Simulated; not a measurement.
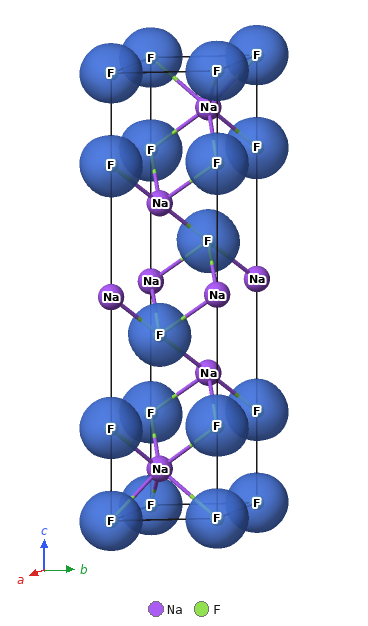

The picture shows: NaF. Isosurface of the electron localisation function at 0.6 (blue), seen slightly off an axis. Core shells and regions of very low density are left out. Sticks mark near contacts.

Space group P-3m1; a generated structure, not necessarily the stable one.

These are results of an electronic-structure code, DFT PBE, scalar-relativistic, plane waves, PAW, not measurements.

Core electrons are frozen (PAW), and the valence fields are smoothed inside the atomic spheres.

Where are the electrons localised?

Answer. The ELF exceeds this value in five regions wrapped around F (the valence shell of each), counted in one cell of 10 atoms. Any copies at cell faces, edges or corners count once.

Values along some short contacts:
Na–F (2.34 Å): the ELF is about 0.05 at the midpoint: a closed-shell, largely ionic contact. Na–F (2.38 Å): the ELF is about 0.05 at the midpoint (a closed-shell, largely ionic contact).

Does the calculation make it a metal, or give it a gap?

Answer. It is gapped, with a Kohn–Sham gap of 5.8 eV on the k-point mesh, an upper bound to the gap of this method.

The PBE cell relaxation behind this (10 atoms in its input) took 70 s of wall time on one thread of Arm Neoverse V2, with a peak memory of 0.45 GiB. The command was `dft run input.yaml --threads 1 --pin off --max-ram 2560MiB --backend cpu --events-out ev --progress --plain --runs-dir out`. The host was shared, so the time is rough. The program was a development build.
